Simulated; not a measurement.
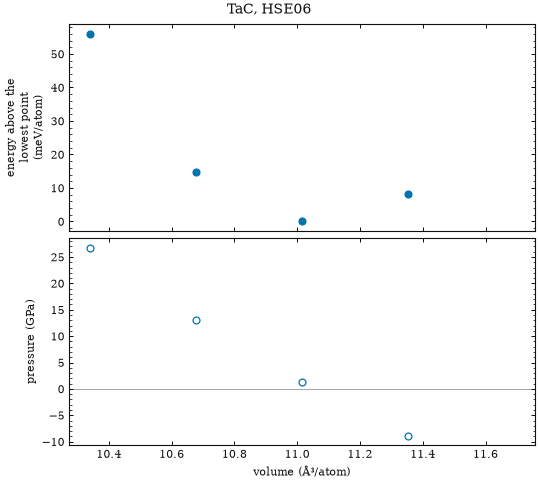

Plotted: energy above the lowest point and pressure against volume for TaC, space group Fm-3m (No. 225) (one of a set of cubic test structures, which need not be the stable phase).

How it was computed, with a development build: equation of state of a cubic crystal from periodic Kohn-Sham density functional theory without spin, third-order Birch-Murnaghan fit to the free energies; pressure corrected for the finite basis. Level: HSE06.

structure type rock salt; atoms in cell 2; space group number 225; lattice centring face-centred primitive; k mesh 4×4×4; occupation method Fermi–Dirac; occupation width 0.1 eV; wave cutoff 420 eV; datasets soft-1 PAW; density tolerance 1e-10 eV; bands 13; density cutoff ratio 4; search for lower states default; exchange singularity Wigner-Seitz.

The point at volume 11.69 Å³/atom is left out of the plot. What does the calculation give there?

| volume (Å³/atom) | energy above the lowest point (meV/atom) | pressure (GPa) |
| --- | --- | --- |
| 11.69 | 36.2 | −17.4 |

Note: coarse k-mesh, values are not converged in k.
